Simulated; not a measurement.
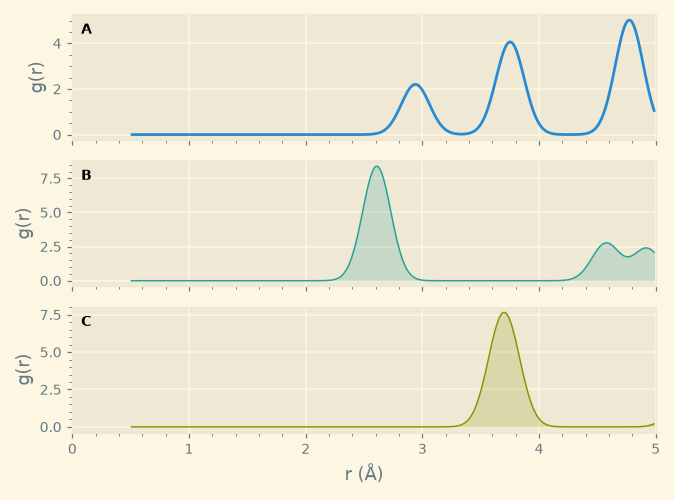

Calculated partial radial distribution functions of AlAs, each distance broadened by a Gaussian of σ = 0.12 Å. Basis of the simulation: the input geometry of an electronic-structure calculation (not necessarily at equilibrium); the starting structure was generated, so it need not be a known form of this composition.

```yaml
crystal:
  lattice:
    - [3.75797, 0.00000, 0.00000]
    - [-1.87899, 3.25450, 0.00000]
    - [0.00000, 0.00000, 5.90689]
  atoms:
    - { symbol: Al, position: [0.00000, 0.00000, 0.00000] }
    - { symbol: Al, position: [0.00000, 0.00000, 0.50000] }
    - { symbol: As, position: [0.33333, 0.66667, 0.25000] }
    - { symbol: As, position: [0.66667, 0.33333, 0.75000] }
```

**Which pair of elements belongs to which panel?**

panel A is Al–Al (first distance 2.95 Å); panel B is Al–As (first distance 2.62 Å); panel C is As–As (first distance 3.66 Å).

**Give the first two coordination shells of each pair (distances closer than 0.12 Å counted as one shell; neighbours averaged over all atoms of the first element).**

| pair | first shell (Å) | neighbours in it | second shell (Å) | neighbours in the second |
| --- | --- | --- | --- | --- |
| Al–Al | 2.95 | 2 Al per Al | 3.76 | 6 |
| Al–As | 2.62 | 6 As per Al | 4.58 | 6 |
| As–As | 3.66–3.76 | 12 As per As | beyond the range | – |

Timing: the HSE06 single point behind this (4 atoms in its input) took 12 s of wall time on 4 threads of Arm Neoverse V1. The command was `dft run input.yaml --threads 4 --pin off --max-ram 3686MiB --backend cpu --events-out ev --progress --plain --runs-dir out`. The host was shared, and the program was a development build.
